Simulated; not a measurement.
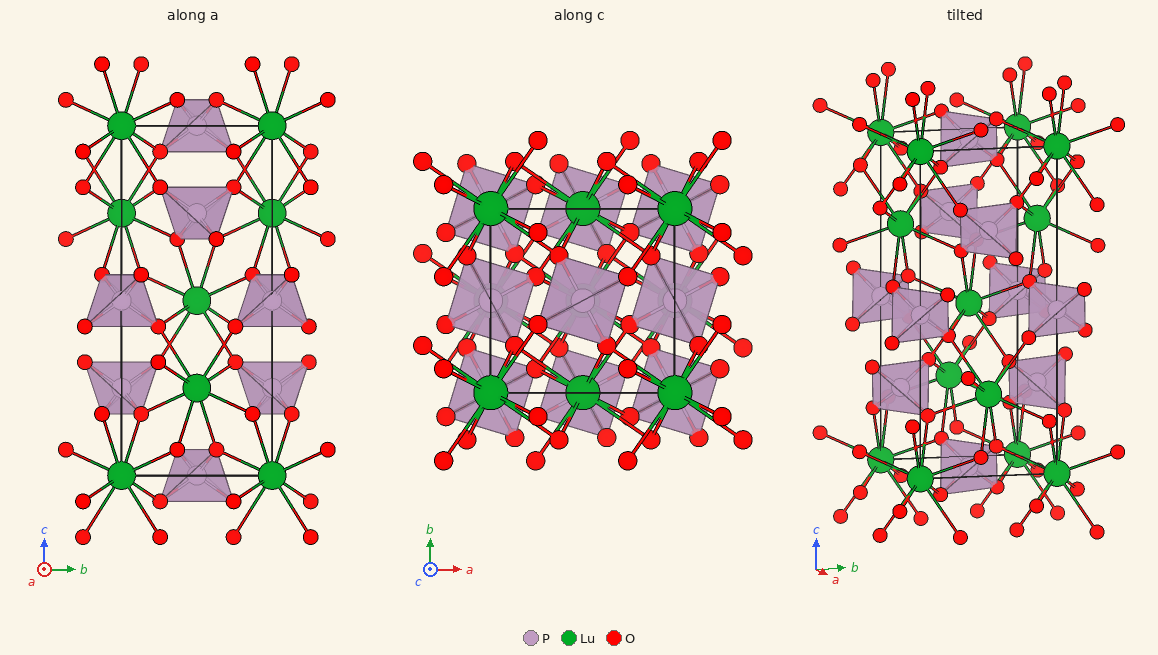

Shown here is a polyhedral view of the crystal, taken along the a axis, along the c axis and slightly off an axis. The conventional unit cell is drawn as a box. A few atoms beyond the faces are included.

Bonding distances used: Lu–O up to 2.92 Å, O–P up to 2.01 Å (cut-off distances).

The composition is LuPO$_{4}$.

How many neighbours does O have, and of what kind?

Two Lu and one P.

What does the coordination shell of Lu look like?

Each Lu has eight O.

Describe the connectivity.

The bonds build a three-dimensional framework.

Describe the polyhedral units and how they are joined.

The polyhedra are PO4 tetrahedra; they share no atoms with one another.

Origin of the cell: a structure type known for this compound. Earlier steps of the study may have refined or changed the cell and positions. A calculation with the program used it as input.

At this level of theory the cell isn't at rest (stretched, at -7 GPa), so its distances can differ from those at equilibrium, the more so the softer the solid.

Cost: the r2SCAN single point behind this (12 atoms in its input) took 30 s of wall time on 4 threads of Intel Xeon Platinum 8259CL (Skylake/Cascade Lake), with a peak memory of 1.4 GiB. The host was shared, so the time is rough. The program was a development build.
